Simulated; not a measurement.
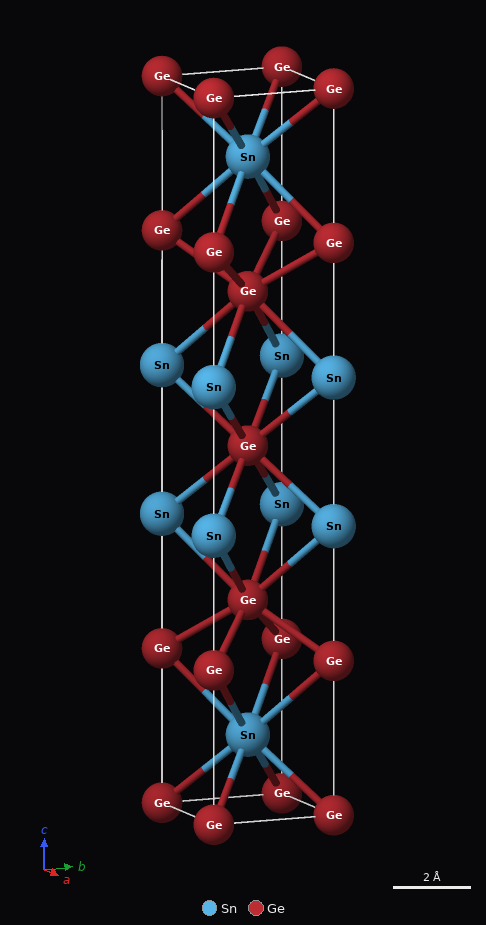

This ball-and-stick model is shown slightly off an axis. Atoms at the boundary of the conventional unit cell (the box) are drawn once for each face, edge or corner they touch. Cell: a = 3.42 Å, b = 3.42 Å, c = 19.36 Å, α = 90.00°, β = 90.00°, γ = 90.00°.

Source of the structure: a structure type filled with these elements by a generator (whether the compound takes this form wasn't checked). Earlier steps of the study may have refined or changed the cell and positions. It went into a calculation with the program.

Describe the crystal.

Answer. Chemical formula Sn2Ge3. The atoms follow space group I4/mmm (No. 139); the Bravais lattice is body-centred tetragonal. The cell holds 10 atoms (4 Sn, 6 Ge), Z = 2. Counting contacts within bonding distance, the coordination numbers are Sn 8 and Ge 8.

All computed values are from DFT PBE, scalar-relativistic, plane waves, PAW. Settings: plane waves up to 420 eV, k-points about 0.16 Å⁻¹ apart, Gaussian smearing of 0.1 eV, no spin polarisation.

Predict the gap.

Answer. No gap: in this calculation bands cross the Fermi level.

Give the Bader charge of each element.

Answer. Sn +0.20 e; Ge -0.20 to -0.10 e.

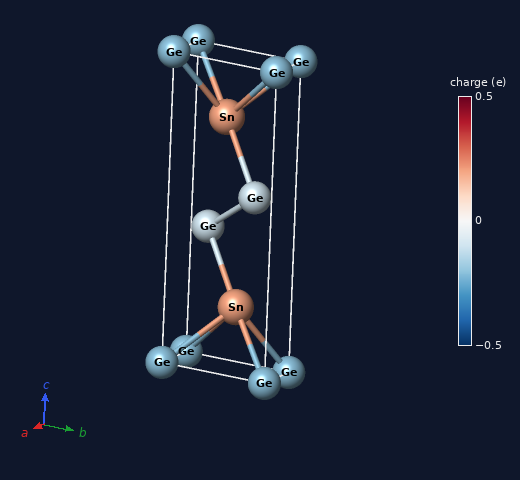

The atoms coloured by those charges. The run's cell of 5 atoms is drawn in a reduced setting, so axes and origin can differ from the first picture.

Has the structure come to rest?

Answer. Yes. All forces vanish to within 0.01 eV/Å. The pressure is 0.0 GPa, close to zero.

Time and hardware: the PBE single point behind this (5 atoms in its input) took 2.6 min (wall time) on one thread of Intel Xeon 6975P-C (Granite Rapids), with a peak memory of 2.2 GiB. Launch command: `dft run input.yaml --threads 1 --pin off --max-ram 2560MiB --backend cpu --events-out ev --progress --plain --runs-dir out`. The host was shared, so the time is rough. The program was a development build.
